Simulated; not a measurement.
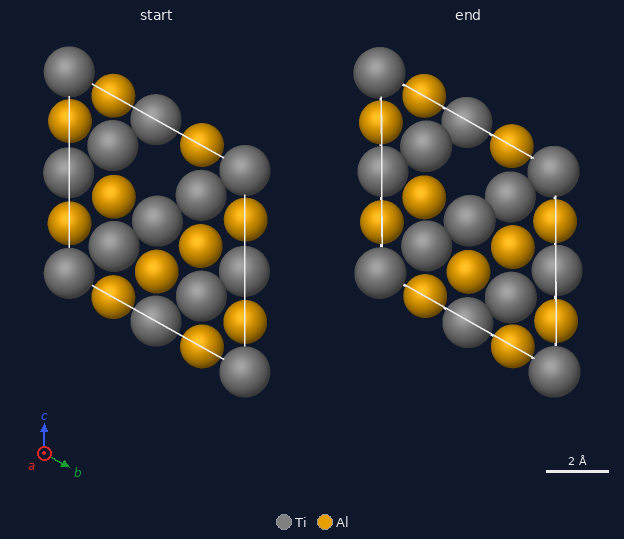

The structure of a crystal of Ti₈Al₇ (a generated structure, set up in P1) (coarse preliminary run) before (left) and after (right) a relaxation, at one scale.

A spheres-only model of the cell of the calculation, seen along the a axis.

Case: 1 of 8 Al atoms taken out at random.

The calculation used DFT PBE, scalar-relativistic, plane waves, PAW.

Input
```yaml
crystal:
  lattice:
    - [0.0, 5.6441828108, 4.0767651251]
    - [5.6441828108, 0.0, -4.0767651251]
    - [-5.6441828108, 0.0, -4.0767651251]
  atoms:
    - { symbol: Ti, position: [0.0025115407, 0.5025736119, 0.5014289897] }
    - { symbol: Ti, position: [0.5036359456, 0.2557818185, 0.2549340751] }
    - { symbol: Ti, position: [0.0034971209, 0.7529157802, 0.2513977389] }
    - { symbol: Ti, position: [0.9969028217, 0.2483451726, 0.7522780878] }
    - { symbol: Ti, position: [0.4982707513, 0.997487251, 0.4939289242] }
    - { symbol: Ti, position: [0.4982003395, 0.494128723, 0.0009048553] }
    - { symbol: Ti, position: [0.0043917452, 0.0004489126, 0.9963716969] }
    - { symbol: Ti, position: [0.5018041491, 0.7513669339, 0.7513450375] }
    - { symbol: Al, position: [0.2525020082, 0.2542917053, 0.5009967408] }
    - { symbol: Al, position: [0.7512780106, 0.0022146712, 0.2454478009] }
    - { symbol: Al, position: [0.2505825578, 0.4984383973, 0.2488923151] }
    - { symbol: Al, position: [0.2562056312, 0.0049072354, 0.7545842994] }
    - { symbol: Al, position: [0.7532902676, 0.7487696219, 0.4983486796] }
    - { symbol: Al, position: [0.7480910769, 0.2515742186, 0.0012518624] }
    - { symbol: Al, position: [0.2539246471, 0.7562773389, 0.003578139] }
  symmetry: { detect: false }
basis:
  ecutwfc: 420
kpoints:
  mp_grid: { grid: [2, 2, 2], shift: [0.5, 0.5, 0.5] }
hamiltonian:
  xc: pbe
scf:
  occupations: { method: gaussian, width: 0.1 }
  lower_state_search: "off"
output:
  forces: true
  stress: true
  eigenvalues: true
relax:
  adjacent_minimum: "off"
  f_tol: 0.04
  max_steps: 50
  cell: { stress_tol: 0.3 }
```

Launched with:
```bash
dft run input.yaml --threads 4 --pin off --max-ram 9216MiB --backend cpu --events-out ev --progress --plain --runs-dir out
```

Summarise the run.

After 4 accepted moves (6 points after the start) the energy has fallen by 7.4 meV per atom. The largest force component goes from 0.39 to 0.012 eV/Å. The pressure goes from −1.53 to −0.02 GPa. The line search rejected the trial step at point 4 of the run, counted from 0. At 1 point the geometry stayed and the basis and grid were re-selected for the new cell (energy shift of 0.1 meV per atom at most each time). The atom that moves furthest relative to the cell is Ti5 (0.095 Å along [1 3 3]). Largest moves by element: Ti 0.095 Å, Al 0.044 Å. Cell: a 6.963 → 6.921 Å (−0.6 %), b = c 6.963 → 6.915 Å (−0.7 %), α 108.3° → 108.9°, β 110.1° → 109.8°, γ 110.1° → 109.7°. Volume −1.9 %. Some distances before and after: Ti4–Al15 2.897 → 2.799 Å, Ti5–Al14 2.895 → 2.799 Å, Ti8–Al13 2.878 → 2.799 Å, Al10–Al13 2.858 → 2.781 Å. The space group (tolerance 0.01 Å) goes from P1 (No. 1) to I4/mmm (No. 139).

Limits of the set-up: the k-point mesh may be coarse for a cell with partly filled bands.

Cost: the PBE cell relaxation behind this (15 atoms in its input) needed 21 s on 4 threads of Arm Neoverse V2, with a peak memory of 0.68 GiB. The host was shared, so the time is rough. The program was a development build.
